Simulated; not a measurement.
Run report: Si16N, nudged elastic band (part 2 of 2)

Si16N (defect cell, 17 atoms in the cell); DFT PBEsol, scalar-relativistic, plane waves, PAW, PAW set soft_1, spin-polarised; cutoff 420 eV, 1×1×1 k-mesh, Gaussian smearing of 0.02 eV, collinear spins. The run did not end well. One setting was made poor on purpose. It belongs to a series of runs on one base structure; here: band between the two ends.

Geometry of the input (Å; fractional positions):
```
0.0000  5.4300  5.4300
5.4300  0.0000  5.4300
5.4300  5.4300  0.0000
Si 0.0114  -0.0142  -0.0114
Si 0.1079  0.1224  0.1292
Si -0.0156  -0.0343  0.5002
Si 0.1536  0.0820  0.6151
Si 0.0011  0.4964  -0.0060
Si 0.1329  0.6101  0.1225
Si 0.0164  0.4583  0.4963
Si 0.1293  0.5951  0.6217
Si 0.4773  0.0174  0.0361
Si 0.6392  0.1235  0.1352
Si 0.5461  -0.0400  0.5004
Si 0.6235  0.1801  0.6749
Si 0.5068  0.4977  -0.0111
Si 0.6283  0.6469  0.0916
Si 0.4941  0.5194  0.4653
Si 0.6416  0.5900  0.6150
N  0.7116  0.9695  0.5912
```

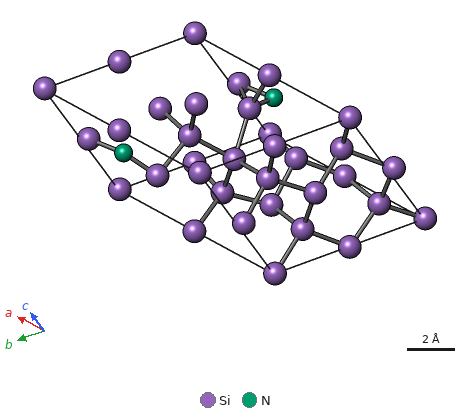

The input geometry (ball-and-stick view of the cell of the calculation, seen at an oblique angle). An atom can appear more than once, as a periodic image.

**Log, continued**
```
NEB image 3
NEB iter   4: max|band force component| = 2.253e0 eV/Å  barrier→ = 0.2198 eV  barrier← = 0.2218 eV  Δτ_max = 0.1000 Å  (25 SCF iters)
NEB image 1
NEB image 2
NEB image 3
NEB iter   5: max|band force component| = 1.170e0 eV/Å  barrier→ = 0.0000 eV  barrier← = 0.0020 eV  Δτ_max = 0.2000 Å  (24 SCF iters)
NEB image 1
NEB image 2
NEB image 3
NEB iter   6: max|band force component| = 1.540e0 eV/Å  barrier→ = 0.0000 eV  barrier← = 0.0020 eV  Δτ_max = 0.2000 Å  (26 SCF iters)
NEB image 1
NEB image 2
NEB image 3
NEB iter   7: max|band force component| = 1.828e0 eV/Å  barrier→ = 0.0000 eV  barrier← = 0.0020 eV  Δτ_max = 0.1017 Å  (26 SCF iters)
NEB image 1
NEB image 2
NEB image 3
NEB iter   8: max|band force component| = 1.285e0 eV/Å  barrier→ = 0.0000 eV  barrier← = 0.0020 eV  Δτ_max = 0.2000 Å  (25 SCF iters)
NEB image 1
NEB image 2
NEB image 3
NEB iter   9: max|band force component| = 1.231e0 eV/Å  barrier→ = 0.0000 eV  barrier← = 0.0020 eV  Δτ_max = 0.1027 Å  (26 SCF iters)
NEB image 1
NEB image 2
NEB image 3
NEB iter  10: max|band force component| = 1.092e0 eV/Å  barrier→ = 0.0000 eV  barrier← = 0.0020 eV  Δτ_max = 0.2000 Å  (25 SCF iters)
NEB image 1
NEB image 2
NEB image 3
NEB iter  11: max|band force component| = 1.424e0 eV/Å  barrier→ = 0.0000 eV  barrier← = 0.0020 eV  Δτ_max = 0.2000 Å  (27 SCF iters)
NEB image 1
NEB image 2
NEB image 3
NEB iter  12: max|band force component| = 1.492e0 eV/Å  barrier→ = 0.0000 eV  barrier← = 0.0020 eV  Δτ_max = 0.2000 Å  (27 SCF iters)
NEB image 1
NEB image 2
NEB image 3
NEB iter  13: max|band force component| = 1.477e0 eV/Å  barrier→ = 0.0000 eV  barrier← = 0.0020 eV  Δτ_max = 0.1033 Å  (26 SCF iters)
NEB image 1
NEB image 2
NEB image 3
NEB iter  14: max|band force component| = 1.307e0 eV/Å  barrier→ = 0.0000 eV  barrier← = 0.0020 eV  Δτ_max = 0.1016 Å  (25 SCF iters)
NEB image 1
NEB image 2
NEB image 3
NEB iter  15: max|band force component| = 1.159e0 eV/Å  barrier→ = 0.0000 eV  barrier← = 0.0020 eV  Δτ_max = 0.1013 Å  (24 SCF iters)
NEB image 1
NEB image 2
NEB image 3
NEB iter  16: max|band force component| = 1.032e0 eV/Å  barrier→ = 0.0000 eV  barrier← = 0.0020 eV  Δτ_max = 0.1020 Å  (24 SCF iters)
NEB image 1
NEB image 2
NEB image 3
NEB iter  17: max|band force component| = 8.785e-1 eV/Å  barrier→ = 0.0000 eV  barrier← = 0.0020 eV  Δτ_max = 0.1021 Å  (25 SCF iters)
NEB image 1
NEB image 2
NEB image 3
NEB iter  18: max|band force component| = 7.108e-1 eV/Å  barrier→ = 0.0000 eV  barrier← = 0.0020 eV  Δτ_max = 0.0502 Å  (25 SCF iters)
NEB image 1
NEB image 2
NEB image 3
NEB iter  19: max|band force component| = 7.913e-1 eV/Å  barrier→ = 0.0000 eV  barrier← = 0.0020 eV  Δτ_max = 0.0502 Å  (24 SCF iters)
NEB image 1
NEB image 2
NEB image 3
NEB iter  20: max|band force component| = 7.357e-1 eV/Å  barrier→ = 0.0000 eV  barrier← = 0.0020 eV  Δτ_max = 0.0501 Å  (24 SCF iters)
NEB image 1
NEB image 2
NEB image 3
NEB iter  21: max|band force component| = 7.304e-1 eV/Å  barrier→ = 0.0000 eV  barrier← = 0.0020 eV  Δτ_max = 0.0510 Å  (22 SCF iters)
NEB image 1
NEB image 2
NEB image 3
NEB iter  22: max|band force component| = 7.259e-1 eV/Å  barrier→ = 0.0000 eV  barrier← = 0.0020 eV  Δτ_max = 0.1009 Å  (22 SCF iters)
NEB image 1
NEB image 2
NEB image 3
NEB iter  23: max|band force component| = 8.393e-1 eV/Å  barrier→ = 0.0000 eV  barrier← = 0.0020 eV  Δτ_max = 0.2000 Å  (24 SCF iters)
NEB image 1
NEB image 2
NEB image 3
NEB iter  24: max|band force component| = 1.180e0 eV/Å  barrier→ = 0.0000 eV  barrier← = 0.0020 eV  Δτ_max = 0.1079 Å  (27 SCF iters)
NEB image 1
NEB image 2
NEB image 3
NEB iter  25: max|band force component| = 1.109e0 eV/Å  barrier→ = 0.0000 eV  barrier← = 0.0020 eV  Δτ_max = 0.2000 Å  (25 SCF iters)
NEB image 1
NEB image 2
NEB image 3
NEB iter  26: max|band force component| = 1.240e0 eV/Å  barrier→ = 0.0000 eV  barrier← = 0.0020 eV  Δτ_max = 0.1022 Å  (27 SCF iters)
  M     (μB):  +0.0000  +0.0000  +0.0000  +0.0000  +0.0000
  M_abs (μB):   0.0000   0.0000   0.0000   0.0000   0.0000
NEB image 1
preconditioner: auto → Resta (q_TF=auto, 2.112 Å⁻¹)  ε∞=6.1  [insulator: Δε(μ)=0.890 eV  Ē_g=7.634 eV  σ=0.020 eV  W_gap=0.50  n_scr=58 (ndim 8)  ℏωp=17.2 eV  f_vac=0.000  D(μ)=56.42/eV (n_scr^D=940)  ε∞_Penn≈6.1]
spin=Collinear: Resta preconditioning applied to the charge; magnetization (m = ρ↑ − ρ↓) channel mixes plain (no charge-response kernel on spin).
  greatest PAW one-centre occupation: 0.803 electrons in one spin orbital (limit 2), on the N atom at site 16 (counted from 0), in its partial waves of l = 0
NEB image 2
preconditioner: auto → Resta (q_TF=auto, 2.112 Å⁻¹)  ε∞=6.3  [insulator: Δε(μ)=0.341 eV  Ē_g=7.507 eV  σ=0.020 eV  W_gap=0.50  n_scr=58 (ndim 8)  ℏωp=17.2 eV  f_vac=0.000  D(μ)=56.42/eV (n_scr^D=940)  ε∞_Penn≈6.3]
spin=Collinear: Resta preconditioning applied to the charge; magne
[...]
SCF iter   9: F=-10311.661321 eV  HF=-10311.661321 eV  |F-HF|=1.58e-8  |Δ(HF+E_count)|=   4.52e-7  Δρ=1.30e-6 (↑1.30e-6 ↓1.30e-6)  dr2=5.75e-8  dr2_m=0.00e0  M=0.000 μB ∫|m|=0.000 μB  ethr=1.45e-10  ⟨swp⟩=5.0  Hψ=162  notcnv=0
SCF 152 converged in 9 iterations: F = -10311.661321 eV  dr2 = 5.75e-8
NEB iter  50: max|band force component| = 7.291e-1 eV/Å  barrier→ = 0.0000 eV  barrier← = 0.0020 eV  Δτ_max = 0.2000 Å  (24 SCF iters)
  M     (μB):  +0.0000  +0.0000  +0.0000  +0.0000  +0.0000
  M_abs (μB):   0.0000   0.0000   0.0000   0.0000   0.0000
```

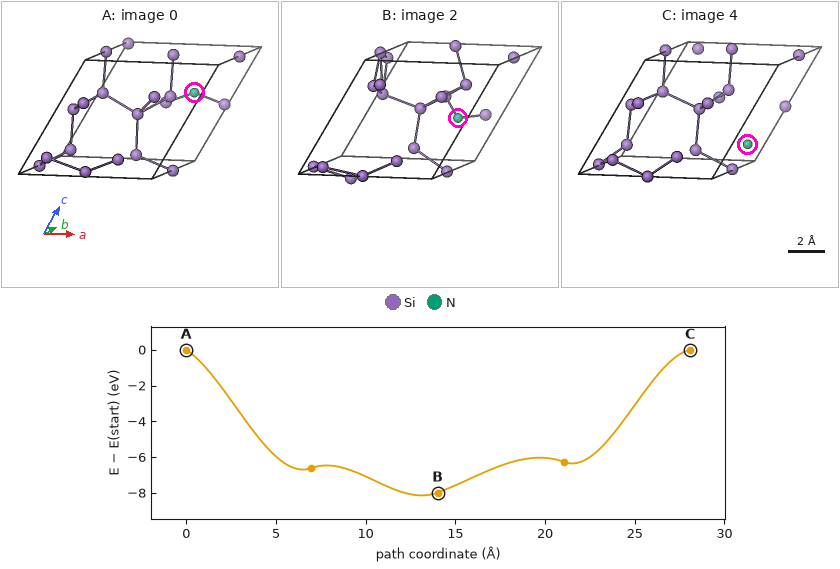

Images of the last band (counted from 0; ball-and-stick, reduced simulation cell, seen at an oblique angle), with the moving atom and its periodic copies ringed, above the energy along the path; the line is a cubic interpolation that uses the forces. No image lies above both ends; the end is 0.002 eV below the start. The path is 28.08 Å long, and N17 moves most (3.08 Å). The band had not converged after 50 iterations. The end points carry forces over 0.1 eV/Å, so they aren't fully relaxed minima and the barriers are approximate.

```
Step failed. What follows is not a result of the run: it is the report of the last solve that finished, which converged after 9 SCF iterations.
Magnetization: 0.0000 μB (34.5000 up, 34.5000 down)
Absolute magnetization: 0.0000 μB (∫|ρ↑−ρ↓|)
Spin contamination: 0.0000 ħ² per cell (⟨S²⟩ above its minimum at these occupations)
Per-site moments (μB) at R_I (Å): [(0.0, 0.7350458574131631), (0.0, 0.9437733829499292), (0.0, 0.7217868869503994), (0.0, 0.9972601306619648), (0.0, 0.9251507065498464), (0.0, 0.953894948352758), (0.0, 0.9603245863466298), (0.0, 0.9603245863466298), (0.0, 0.9422644128312415), (0.0, 0.7115526011442679), (0.0, 0.9251507065498464), (0.0, 0.938900063743256), (0.0, 0.9443481632411465), (0.0, 0.9711561777766772), (0.0, 0.9584823563142257), (0.0, 0.945515633151488), (0.0, 0.7115526011442679)]
Free energy (F): -10311.661321 eV
Harris-Foulkes:  -10311.661321 eV  (|F-HF|=1.58e-8)
Internal energy: -10311.650037 eV  (E = F + TS)
E sigma→0 (E₀):  -10311.655679 eV
Entropy (-TS):   -0.011284 eV (-0.664 meV/atom)
Fermi energy:    6.334136 eV
--- Per-component energies (eV) ---
  E_band       = 69.623959
  E_kinetic    = 801.639890
  E_local      = -1136.319758  (includes V_loc(G=0)·N_el)
  E_nonlocal   = 404.513454
  E_hartree    = 447.133647
  E_xc         = -963.480334
  E_vxc        = -851.867799  (∫ρ·V_xc dr)
  E_paw        = -8083.930427  (= ΣΔE_a)
  E_vpaw       = -42.612121  (= ΣTr[D̂ρ^β])
  E_aug_tail   = 0.001445  (compensation charges beyond the density's cutoff)
  E_ewald      = -1781.741022
  E_core_change = 0.533070  (= ΣΔE_core)
  E_smearing   = -0.011284  (= −TS)
  E_closure    = 0.000000  (closes the sum)
  Σ components = -10311.661321   (vs F -10311.661321, Δ=0.00e0)
--- Forces (eV/Å), atoms counted from 1 ---
  atom   1  Si     0.15667196     0.28250269     0.15497501
  atom   2  Si    -0.17700119     0.38236074    -0.22929325
  atom   3  Si     0.34014238     0.50267594     0.32812027
  atom   4  Si    -0.35725890    -0.43825133     0.23219640
  atom   5  Si    -0.26226038     0.43722875     0.14454930
  atom   6  Si     0.46091486    -0.00339706     0.02507551
  atom   7  Si     0.11531464    -0.13334532    -0.16425323
  atom   8  Si     0.25282818     0.41126741     0.05605840
  atom   9  Si     0.02420916    -0.33015363     0.11211366
  atom  10  Si     0.54649959    -0.30513564    -0.42395285
  atom  11  Si    -0.21626093    -0.79078245    -0.26966029
  atom  12  Si    -0.31525625    -0.42153545     0.03407984
  atom  13  Si     0.38413557     0.01776726     0.19646200
  atom  14  Si    -0.61475042     0.10153446     0.25177364
  atom  15  Si    -0.17896688     0.08539411    -0.34808512
  atom  16  Si     0.31948332     0.07172830     0.12516855
  atom  17  N     -0.47844436     0.13019913    -0.22534942
  max |Σ_I F_I| component: 5.79e-5 eV/Å
--- Band table (eV) ---
  k-point 0 ↑: bands = ["-10.6226", "-6.1143", "-4.6329", "-3.6973", "-3.6556", "-3.4321", "-3.0859", "-2.9332", "-2.2146", "-1.7420", "-1.1408", "-0.9715", "0.0147", "0.5425", "0.8761", "1.0126", "1.6646", "2.4074", "2.4878", "2.7176", "3.1929", "3.4979", "3.6808", "4.0531", "4.1317", "4.2390", "4.5173", "4.7231", "4.8768", "5.0918", "5.1435", "5.2805", "5.6087", "6.1271", "6.3341", "6.9048", "7.3425", "7.5400", "7.6960", "7.8742", "8.2666", "8.3873", "8.6556", "8.7899", "8.8834", "9.0927", "9.3288", "9.7898", "9.8253", "9.9624", "10.3798", "10.5443"]
  k-point 0 ↓: bands = ["-10.6226", "-6.1143", "-4.6329", "-3.6973", "-3.6556", "-3.4321", "-3.0859", "-2.9332", "-2.2146", "-1.7420", "-1.1408", "-0.9715", "0.0147", "0.5425", "0.8761", "1.0126", "1.6646", "2.4074", "2.4878", "2.7176", "3.1929", "3.4979", "3.6808", "4.0531", "4.1317", "4.2390", "4.5173", "4.7231", "4.8768", "5.0918", "5.1435", "5.2805", "5.6087", "6.1271", "6.3341", "6.9048", "7.3425", "7.5400", "7.6960", "7.8742", "8.2666", "8.3873", "8.6556", "8.7899", "8.8834", "9.0927", "9.3288", "9.7898", "9.8253", "9.9624", "10.3798", "10.5443"]
End of that report.
this run last wrote the band of iteration 50 to [file]
Error: NEB band did not converge after 50 iterations: max|band force component| = 7.29e-1 eV/Å (threshold 5.0e-2); raise `neb.max_iterations` in a new run, which can start from the last band evaluated (`neb.initial_path`, with `crystal.atoms` and `neb.final_atoms` set to its first and last images), add images, or start from endpoints closer to local minima. Where this run's directory can be resumed (`checkpoint.write`), a resume goes on for up to `neb.max_iterations` more; to start a new run from the last band, take its images' positions from the `neb_iteration` event of iteration 50 (`data.images[].positions_ang`), in the event stream of the run that computed that iteration (not this run's, if it was resumed behind it). With `checkpoint.write`, `steps/00-neb/state/checkpoint.json` in the run directory holds the last saved band, under `neb.evaluated.images[].positions_ang` (a band under a hybrid functional on support functions is neither saved nor resumed: `neb.initial_path` says where its path is): check the last entry of `neb.iterations` there, which is earlier than 50 if that iteration was not saved or its write failed. If the band's step has no `state` directory and holds `state.next`, a write was cut short, and the file is under `state.next` instead (behind a loss of power it can be under `state.prev`)
this run wrote the band of iteration 50 to [file] as well, whether or not its events were kept: a new run's `neb.initial_path` can list its `images[].positions_ang`
a run's events are kept only if it was started with --events-out <file>, and are in that file
```

**The last band as extended XYZ (Å, eV, eV/Å)**
```
17
Lattice="0.0000 5.4300 5.4300 5.4300 0.0000 5.4300 5.4300 5.4300 0.0000" Properties=species:S:1:pos:R:3:forces:R:3 image=0 energy=-10305.38285
Si   -0.1389   -0.0001   -0.0151    0.8229  -0.0532   0.1324
Si    1.3665    1.2876    1.2509   -0.3533   0.1251  -0.7628
Si    2.5299    2.6313   -0.2709    0.4933   0.0604   0.0284
Si    3.7848    4.1738    1.2792   -1.0908   0.0161  -0.5745
Si    2.6625   -0.0267    2.7012    0.2924  -0.1422   0.3189
Si    3.9781    1.3869    4.0343   -0.5739   0.2877  -0.0997
Si    5.1838    2.7840    2.5777    0.9322  -0.3176   0.1550
Si    6.6074    4.0780    3.9338   -0.4507  -0.3875   0.0543
Si    0.2902    2.7877    2.6861    0.0997  -0.3507   0.0488
Si    1.4046    4.2046    4.1414   -0.4781   0.0492   0.2822
Si    2.4999    5.6823    2.7482    0.0356  -0.0536  -0.1566
Si    4.6424    7.0504    4.3637    1.0373   0.5575   1.0158
Si    2.6419    2.6913    5.4541    0.3335  -0.1804   0.3346
Si    4.0104    3.9095    6.9247   -0.1803  -0.3232  -0.0517
Si    5.3470    5.2097    5.5036    0.2133  -0.1418  -0.4308
Si    6.5433    6.8233    6.6875   -0.5834   1.0336  -0.4759
N     8.4746    7.0741    9.1280   -0.5495  -0.1793   0.1816
17
Lattice="0.0000 5.4300 5.4300 5.4300 0.0000 5.4300 5.4300 5.4300 0.0000" Properties=species:S:1:pos:R:3:forces:R:3 image=1 energy=-10311.99904
Si   -0.0314   -0.5878    0.1124   -0.1804  -0.1179   0.3723
Si    2.2831    1.4539    2.1940    0.4355   0.3162  -0.1040
Si    1.2321    1.4688    0.1314    0.2161   0.5330  -0.4299
Si    1.6954    4.2234    0.9254   -0.3178  -0.1102  -0.0623
Si    3.9878   -0.1460    1.9666   -0.0471  -0.1016  -0.1565
Si    4.9162    0.9608    3.8679    0.2644   0.3325   0.0291
Si    5.6447    5.9060    2.1644   -0.2821  -0.7129  -0.2002
Si    7.4097    4.4148    2.6701   -0.4079  -0.1414   0.0884
Si    0.1588    2.2310    3.5276   -0.1328   0.2628   0.3074
Si    1.7476    3.5631    4.6132   -0.1600  -0.0372  -0.1048
Si    1.6504    5.4724    3.2574    0.0768  -0.1151  -0.1592
Si    4.1236    6.4901    5.3270   -0.3694  -0.1314  -0.3624
Si    4.1234    2.9570    4.7855   -0.0939  -0.1882  -0.0198
Si    5.1064    3.1528    6.8947   -0.0009   0.1758  -0.1386
Si    5.6722    4.8021    4.4899    0.0259  -0.0965   0.3045
Si    3.7801    8.6897    6.2771    0.1665  -0.2389   0.1564
N     7.9670    6.3565    9.9275    0.8072   0.3709   0.4795
17
Lattice="0.0000 5.4300 5.4300 5.4300 0.0000 5.4300 5.4300 5.4300 0.0000" Properties=species:S:1:pos:R:3:forces:R:3 image=2 energy=-10313.36740
Si   -1.1235   -1.0607   -0.7799    0.0929  -0.1058  -0.0120
Si    1.1112    0.8098    1.4866   -0.1032   0.0689  -0.0117
Si    2.3699    1.4264   -0.4601    0.0205  -0.0524  -0.1077
Si    4.2512    5.4990    1.1189   -0.1377  -0.0388  -0.0581
Si    2.8846   -0.4213    2.7385    0.0982   0.0929   0.0917
Si    2.6387    0.7379    4.7049    0.0944  -0.0659   0.0369
Si    6.0646    4.2707    2.6245    0.0304   0.1901  -0.0722
Si    7.2332    3.7225    4.5680    0.0231   0.1063  -0.0637
Si    0.1753    2.5503    2.7471   -0.0983  -0.0655   0.0429
Si    1.2133    4.1702    4.0248    0.0763   0.0174   0.0213
Si    2.1269    6.1181    1.9979   -0.2083  -0.0952   0.0304
Si    4.9756    7.1982    4.9418    0.0475  -0.1581   0.1059
Si    2.8541    3.0776    5.1541    0.1027   0.0218  -0.0229
Si    4.3632    3.9599    6.7103    0.0139   0.0376   0.0706
Si    6.0610    5.2305    5.8936   -0.0552   0.0062  -0.0500
Si    6.5892    8.0065    6.5536   -0.1040   0.0560  -0.0067
N     7.3172    5.7741    9.1109    0.1068  -0.0155   0.0052
17
Lattice="0.0000 5.4300 5.4300 5.4300 0.0000 5.4300 5.4300 5.4300 0.0000" Properties=species:S:1:pos:R:3:forces:R:3 image=3 energy=-10311.66132
Si   -1.1982    0.5366   -0.1656    0.1567   0.2825   0.1550
Si    2.2187   -0.0038    1.9769   -0.1770   0.3824  -0.2293
Si    1.3052    1.4239    0.4400    0.3401   0.5027   0.3281
Si    5.1893    5.3486    1.9666   -0.3573  -0.4383   0.2322
Si    2.8147   -2.2861    2.0000   -0.2623   0.4372   0.1445
Si    3.0293    1.6502    3.4456    0.4609  -0.0034   0.0251
Si    4.9936    2.8585    2.8338    0.1153  -0.1333  -0.1643
Si    6.8921    3.0197    4.1714    0.2528   0.4113   0.0561
Si    1.4676    3.4243    2.4095    0.0242  -0.3302   0.1121
Si    0.4504    4.1588    4.4623    0.5465  -0.3051  -0.4240
Si    4.8676    7.8093    2.4807   -0.2163  -0.7908  -0.2697
Si    3.6637    9.5838    3.9454   -0.3153  -0.4215   0.0341
Si    2.0524    2.7234    5.2460    0.3841   0.0178   0.1965
Si    4.8135    3.0013    5.6406   -0.6148   0.1015   0.2518
Si    6.4600    4.6644    5.9239   -0.1790   0.0854  -0.3481
Si    5.8121    6.9483    6.2519    0.3195   0.0717   0.1252
N     5.9124    5.8696   10.1101   -0.4784   0.1302  -0.2253
17
Lattice="0.0000 5.4300 5.4300 5.4300 0.0000 5.4300 5.4300 5.4300 0.0000" Properties=species:S:1:pos:R:3:forces:R:3 image=4 energy=-10305.38486
Si   -0.2924    0.2521    0.5649   -1.0222   0.5554   1.0329
Si    1.3833    1.4266    1.6392   -0.0400  -0.3430   0.1015
Si    2.5768    2.5475   -0.0685    0.0365  -0.3290  -0.1963
Si    3.9957    3.8457    1.2720    0.4429  -0.1524   0.2271
Si    2.8212   -0.0636    2.7242    0.7468   0.1177  -0.3572
Si    4.3376    1.2785    3.8946    0.0161   0.0399   0.5100
Si    5.5655    2.7206    2.5399   -0.0469  -0.3797  -0.4595
Si    6.8023    4.0487    4.0196   -0.3102  -0.1568   0.2993
Si   -0.0653    2.8453    2.7538   -0.2911   0.0610  -0.4802
Si    1.3269    4.3254    3.8492    0.1821  -0.0303   0.0567
Si    2.8200    5.4692    2.4612    0.4508   1.0329  -0.6192
Si    4.0521    6.7632    3.9931   -0.3252  -0.1714   0.3512
Si    2.7862    2.8248    5.1452    0.5464   0.0209  -1.1197
Si    4.0843    4.0757    6.6501   -0.1216  -0.0575   0.8467
Si    5.4663    5.4595    5.3359    0.0988   0.2807  -0.5833
Si    6.9198    6.8597    6.5410   -0.1596  -0.3084   0.9563
N     5.8027    5.7127    9.8273   -0.2037  -0.1800  -0.5664
```

**Outcome**

| quantity | value |
| --- | --- |
| outcome | not converged |
| highest image above the start (band not converged) | 0.000 eV |
| highest image above the end | 0.002 eV |
| wall time | 4 min (CPU time 6 min) |
| peak memory | 0.68 GiB |

**Diagnosis**

The run did not converge: “NEB band did not converge after 50 iterations: max|band force component| = 7.29e-1 eV/Å (threshold 5.0e-2); raise `neb.max_iterations` in a new run, which can start from the last band evaluated (`neb.initial_path`, with `crystal.atoms` and `neb.final_atoms` set to its first and last images), add images, or start from endpoints closer to local minima …” Its last values aren't those of a finished run. Notes on the run: spin is on but no starting moments are given; the PAW datasets were made with another functional. A deliberately poor setting: gamma only.
